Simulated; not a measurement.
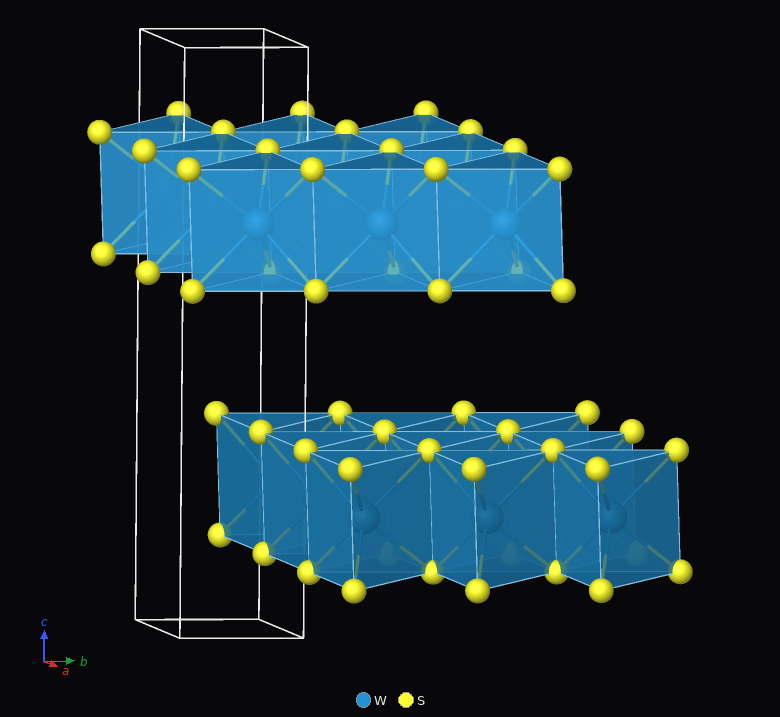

Polyhedra are drawn about W (bonds: S–W below 2.7 Å); other atoms are plain spheres.

WS2 (space group P-1, No. 2). Coordinates: the input geometry of an electronic-structure calculation (not necessarily at equilibrium); the starting structure was generated, so it need not be a known form of this composition.

What figure surrounds each W atom, and what does it share with the other drawn polyhedra?

Answer. W: WS6 trigonal prism, sharing edges with six neighbours.

How do these polyhedra hang together as a whole?

Answer. They form layers of edge-sharing trigonal prisms parallel to (001).

How far apart are the centres of linked polyhedra?

Answer. Centre to centre across a shared edge: 3.19 Å.

Timing: the PBE single point behind this (6 atoms in its input) needed 3 min of wall time on one thread of Arm Neoverse V1, with a peak memory of 1.1 GiB. The host was shared with other jobs. The program was a development build.
